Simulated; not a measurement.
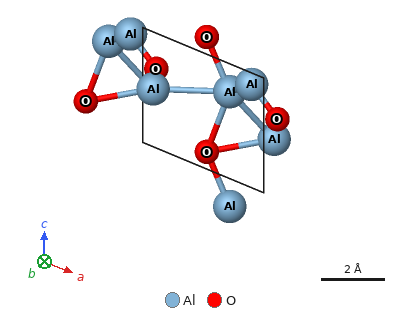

Starting structure of crystalline Al$_{3}$O$_{2}$ (built on the random type) (coarse preliminary run). Style: ball-and-stick. Shown: the cell of the calculation, along the b axis.

Case: random cell without symmetry.

All numbers below come from DFT PBE, scalar-relativistic, plane waves, PAW.

Input file:
```yaml
crystal:
  lattice:
    - [4.2420971147, 0.0, 0.0]
    - [0.7162567188, 4.8661208602, 0.0]
    - [-1.5897510475, -1.096617953, 3.3923922649]
  atoms:
    - { symbol: Al, position: [0.7195990376, 0.8588118144, 0.7572720928] }
    - { symbol: Al, position: [0.900330989, 0.4679026732, 0.8996727774] }
    - { symbol: Al, position: [0.0863980943, 0.9744115666, 0.5036854897] }
    - { symbol: O, position: [0.1132070643, 0.3630123946, 0.6904797906] }
    - { symbol: O, position: [0.5305374263, 0.9027266263, 0.1506523579] }
basis:
  ecutwfc: 420
kpoints:
  mp_grid: { grid: [4, 4, 6] }
hamiltonian:
  xc: pbe
scf:
  occupations: { method: gaussian, width: 0.1 }
  lower_state_search: "off"
output:
  forces: true
  stress: true
  eigenvalues: true
relax:
  adjacent_minimum: "off"
  f_tol: 0.04
  max_steps: 70
  cell: { stress_tol: 0.4 }
```

Command:
```bash
dft run input.yaml --threads 1 --pin off --max-ram 2560MiB --backend cpu --events-out ev --progress --plain --runs-dir out
```

Question: Where does the relaxation end?

Answer: The atom that moves furthest relative to the cell is Al2 (2.14 Å roughly along [2 0 1]). Largest moves by element: Al 2.14 Å, O 1.33 Å. The volume changes by +1.0 %, with a 4.242 → 5.868 Å (+38.3 %), b 4.919 → 4.533 Å (−7.8 %), c 3.904 → 2.799 Å (−28.3 %), α 109.7° → 90.9°, β 114.0° → 104.9°, γ 81.6° → 99.8°. Some distances before and after: Al1–Al2 2.130 → 5.187 Å, Al2–O5 3.657 → 1.861 Å, Al2–O4 3.046 → 1.838 Å, Al3–O5 2.203 → 3.238 Å. New near contacts form: Al2–O4 (3.05 → 1.84 Å), Al2–O5 (3.66 → 1.86 Å). Near contacts open: Al1–Al2 (2.13 → 5.19 Å), Al3–O5 (2.20 → 3.24 Å). Among the angles between lasting bonds that change: Al1–O5–Al1 137.3° → 99.9°, O5–Al1–O5 137.3° → 99.9°, Al2–O4–Al3 108.9° → 125.3°. The space group stays P1 (No. 1). After 40 accepted moves (49 points after the start) the energy has fallen by 1748 meV per atom. The largest force component goes from 17 to 0.0058 eV/Å. Pressure: 36.35 GPa at the start and 0.07 GPa at the end. The line search rejected the trial steps at points 15, 20, 31, 33, 41 of the run, counted from 0. The SCF was repeated 4 times at an unchanged geometry on a basis and grid sized afresh for the cell, which shifted the energy by 52.6 meV per atom at most. The run took 2.5 min on 1 thread of Intel(R) Xeon(R) 6975P-C (Granite Rapids) (shared host), peak memory 0.43 GiB.

History of the run:

```
step  E − E(0), meV/atom  largest force component, eV/Å  pressure, GPa  volume, Å³/atom                      note
   0                0.00                        16.7643          36.35           14.006                          
   1             -632.34                         6.9783          14.07           15.192                          
   2             -967.95                         2.1055           2.34           16.015                          
   3            -1116.68                         1.3014          -1.08           15.903                          
   4            -1228.01                         0.9527          -2.51           15.622                          
   5            -1312.20                         0.5294          -0.76           15.173                          
   6            -1391.74                         0.6297           0.29           14.873                          
   7            -1466.51                         0.3815           0.54           14.561                          
   8            -1513.77                         0.5964           1.12           14.144                          
   9            -1515.83                         0.9680           0.23           14.013                          
  10            -1536.04                         0.4027           1.32           13.928                          
  12            -1542.34                         0.0520           0.16           13.941                          
  14            -1547.38                         0.2542          -0.91           13.677                          
  16            -1550.50                         0.1507          -0.67           13.637                          
  18            -1562.16                         0.3229           0.22           13.166                          
  20            -1544.50                         2.2268           5.55           12.405                  rejected
  22            -1605.62                         0.2165           0.71           12.756                          
  24            -1606.81                         0.0910          -0.52           12.873                          
  26            -1607.40                         0.0549           0.19           12.899                          
  28            -1660.10                         0.0465           3.64           12.906  same geometry, new basis
  31            -1662.86                         0.3554          -0.25           13.919                  rejected
  33            -1686.17                         0.2148          -0.71           13.704                  rejected
  35            -1693.31                         0.0270           0.57           13.616  same geometry, new basis
  37            -1694.28                         0.0394           0.27           13.802                          
  39            -1705.87                         0.3015           0.52           14.124                          
  41            -1702.62                         0.9785          -1.99           14.082                  rejected
  43            -1728.28                         0.2300           0.69           14.108                          
  45            -1742.16                         0.0466           0.75           14.099  same geometry, new basis
  47            -1746.76                         0.0417          -0.05           14.166                          
  49            -1747.73                         0.0058           0.07           14.151  same geometry, new basis
```

Final geometry:

```
Al O
1.0
     5.72248   -0.95447    0.88292
    -0.12867    4.49459    0.57278
    -1.19172   -0.39613    2.50142
Al O
3 2
Direct
  0.52139 0.92863 0.72568
  0.26862 0.41562 0.10780
  0.95056 0.82100 0.42946
  0.10041 0.21652 0.51289
  0.50909 0.18510 0.22593
```

The end point in the same view:

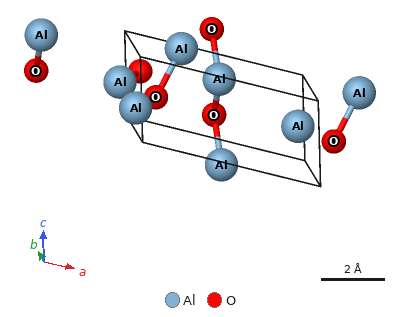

Limits of the set-up: the k-point mesh may be coarse for a cell with partly filled bands.
